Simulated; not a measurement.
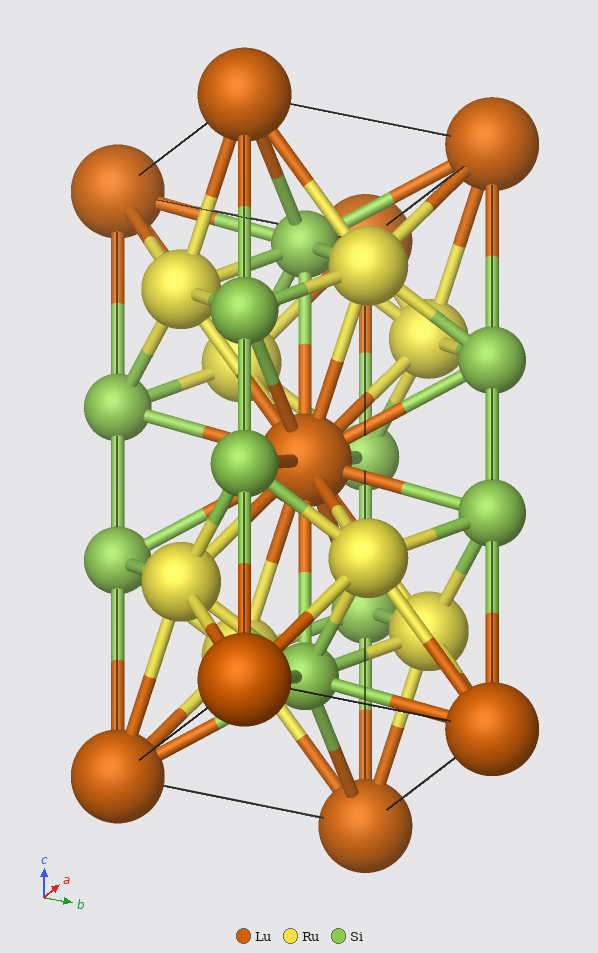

We look at a ball-and-stick model of the crystal from a general direction. The frame is the conventional unit cell; atoms at its boundary are shown with their periodic copies.

The composition is LuSi₂Ru₂.

Q: Give the prototype.

A: ThCr₂Si₂ type.

Q: Describe the environment of the Lu atoms.

A: Each Lu has ten Si and eight Ru. Not all metal-metal contacts are counted.

Q: Is the bonded network molecular, chain-like, layered or three-dimensional?

A: The bonds build a three-dimensional framework.

The model was built from a structure type known for this compound. It was relaxed at fixed volume with the program, DFT PBE, scalar-relativistic, plane waves, PAW.

A run of the PBE fixed-volume relaxation behind this (5 atoms in its input) took 23 s on 4 threads of Arm Neoverse V2, with a peak memory of 0.63 GiB. The host was shared, and the program was a development build.
